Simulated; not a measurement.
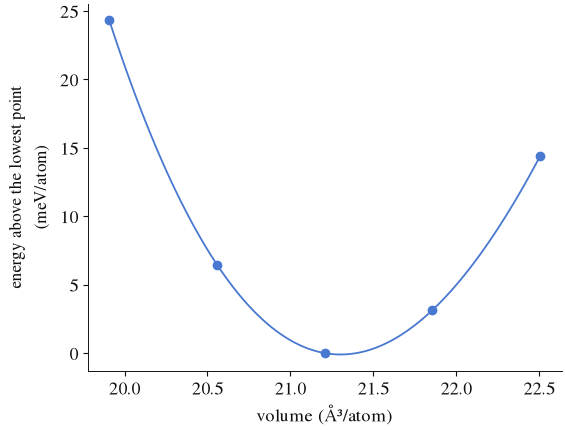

The plot gives the computed energy above the lowest point against volume.

Method: equation of state of a cubic crystal from periodic Kohn-Sham density functional theory without spin, third-order Birch-Murnaghan fit to the free energies; pressure of the converged LAPW basis (development build). Level: r2SCAN.

**For which of these solids was it computed?**
A. W, Im-3m (No. 229)
B. Sr, Fm-3m (No. 225)
C. BaO, Fm-3m (No. 225)

C, BaO: energy above the lowest point from 0.0 meV/atom to 24.3 meV/atom, V0 21.3 Å³/atom, B0 75.7 GPa. The others give: Sr, energy above the lowest point from 0.0 meV/atom to 30.9 meV/atom, V0 56.86 Å³/atom, B0 12 GPa; W, energy above the lowest point from 0.0 meV/atom to 78.0 meV/atom, V0 15.91 Å³/atom, B0 319 GPa.
